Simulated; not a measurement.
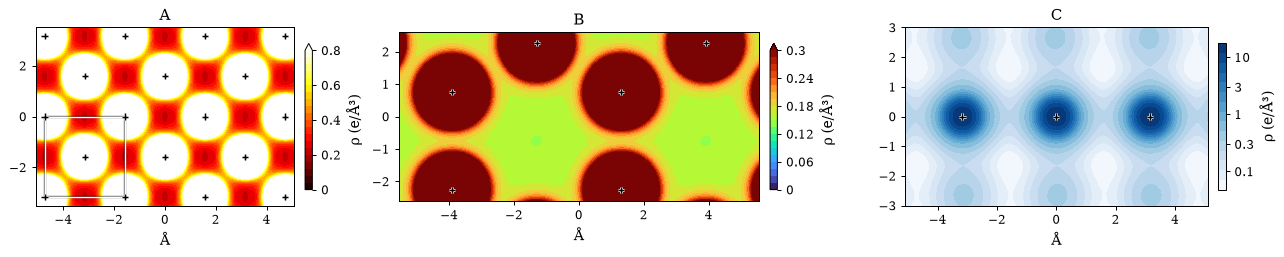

The valence electron density of 3 systems, each on a plane through atoms (crosses mark nuclei in the plane).

All numbers below come from DFT, revPBE, plane waves (420 eV) with PAW, scalar-relativistic.

System 1: Te, the (010) plane of the conventional cell. Space group C2/c; set up as Te, beta-Sn type; a generated structure, not necessarily the stable one; changed on purpose from its base cell (volume × 0.96).

System 2: Zr, the (001) plane of the conventional cell. Space group P6/mmm; set up as Zr, omega (AlB2-type); a generated structure, not necessarily the stable one; changed on purpose from its base cell (volume × 1.08); computed pressure about −6 GPa in this cell.

```xyz
3
Lattice="5.2090 0.0000 0.0000 -2.6045 4.5111 0.0000 0.0000 0.0000 3.2437" Properties=species:S:1:pos:R:3 pbc="T T T"
Zr    0.0000    0.0000    0.0000
Zr    0.0000    3.0074    1.6218
Zr    2.6045    1.5037    1.6218
```

System 3: Co, the (110) plane of the calculation cell. Space group Pm-3m; set up as Co, simple cubic; a generated structure, not necessarily the stable one; changed on purpose from its base cell (volume × 0.92); computed pressure about 29 GPa in this cell; spin-polarised.

### Match each panel to its system.

Panel A is system 3, Co: the plane holds Co. Co–Co (2.23 Å): ρ is about 0.5 e/Å³ halfway. Panel B is system 2, Zr: the plane holds Zr. Zr–Zr (3.01 Å): ρ at the midpoint is about 0.18 e/Å³. Panel C is system 1, Te: the plane holds Te. Te–Te (3.16 Å): the density is about 0.24 e/Å³ at the midpoint.

Timing: 3 timed runs behind this (revPBE equation of state; inputs of 2 to 3 atoms) took 3.4 to 24 s of wall time each, on 2 threads of Arm Neoverse V1 or Arm Neoverse V2. The hosts were shared, so the times are rough. The program was a development build.
